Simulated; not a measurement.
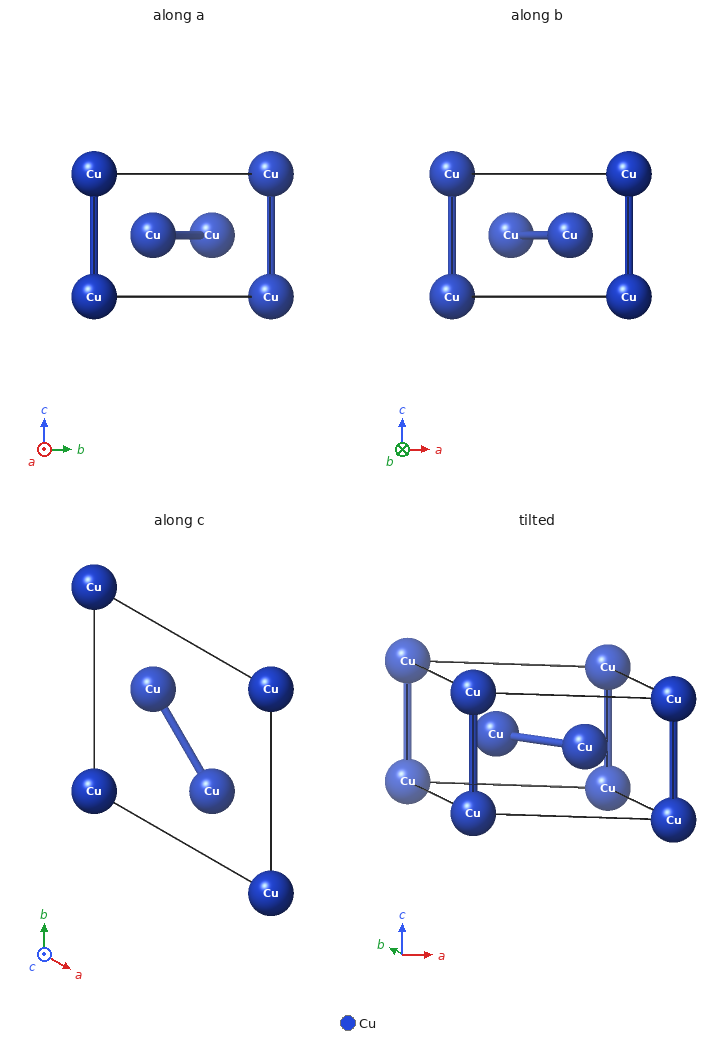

View along the a axis, along the b axis, along the c axis and slightly off an axis, drawn as a ball-and-stick model. The conventional unit cell is outlined; an atom on or near a face, edge or corner is repeated at each equivalent position.

Lattice parameters: a = 4.285 Å, b = 4.285 Å, c = 2.574 Å, α = 90.00°, β = 90.00°, γ = 120.00°. Put a along x and b in the xy plane.

Reconstruct the structure as a POSCAR file.

Answer.
```
Cu
1.0
     4.285    0.000    0.000
    -2.143    3.711    0.000
     0.000    0.000    2.574
Cu
3
Direct
  0.0000 0.0000 0.0000
  0.3333 0.6667 0.5000
  0.6667 0.3333 0.5000
```

It goes back to a structure type filled with this element by a generator (whether the element takes this form wasn't checked). Earlier steps of the study may have refined or changed the cell and positions. It was run through an electronic-structure code as a DFT input.

At this level of theory the cell isn't at rest (stretched, at -11 GPa), so its distances can differ from those at equilibrium, the more so the softer the solid.

The PBE equation of state behind this (3 atoms in its input) needed 9.8 s on one thread (processor not recorded). The program was a development build.
